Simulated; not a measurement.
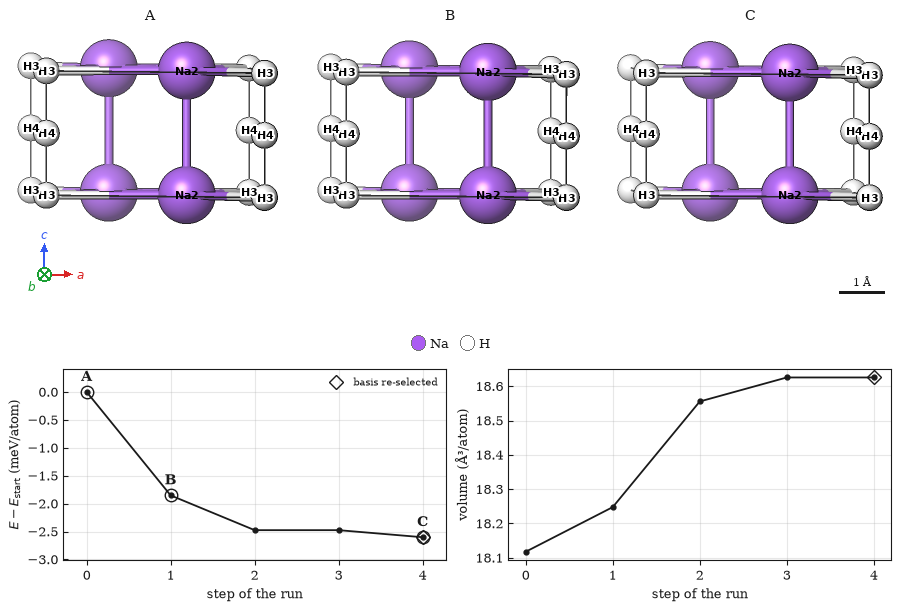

Frames of a relaxation of solid NaH (a generated structure, set up in P6/mmm), marked on the history of the run. The picture is a ball-and-stick view of the cell of the calculation, seen from a free direction.

These are results of DFT PBE, scalar-relativistic, plane waves, PAW, not measurements. (plane-wave cutoff 420 eV; k-point mesh 12 × 12 × 16; occupations gaussian; smearing width 0.1 eV; no spin polarisation; cell and atoms relaxed; force threshold 0.01 eV/Å; at most 80 steps)

### Describe the path.

No atom moves by more than 0.005 Å relative to the cell. The drawn cell changes as follows: a = b 5.470 → 5.591 Å (+2.2 %), c 2.797 → 2.752 Å (−1.6 %); the volume changes by +2.8 %. Among the contacts that change: H–Na 3.158 → 3.228 Å, Na–Na 3.158 → 3.228 Å, Na–Na 2.797 → 2.752 Å. The space group stays P6/mmm (No. 191). The energy falls by 2.6 meV per atom in 3 accepted moves (4 points after the start). All forces vanish by symmetry, so only the cell relaxes. Pressure: 0.01 GPa at the start and 0.02 GPa at the end. The SCF was repeated once at an unchanged geometry on a basis and grid sized afresh for the cell, which shifted the energy by 0.1 meV per atom at most. Energy changes below include the shifts from bases selected anew. From step 0 to 1: volume +0.7 %, energy −1.9 meV per atom. From step 1 to 4: volume +2.1 %, energy −0.7 meV per atom.

Time and hardware: the PBE cell relaxation behind this (4 atoms in its input) took 43 s on one thread of Arm Neoverse V1, with a peak memory of 0.44 GiB. Launch command: `dft run input.yaml --threads 1 --pin off --max-ram 2048MiB --backend cpu --events-out ev --progress --plain --runs-dir out`. The host was shared, and the program was a development build.
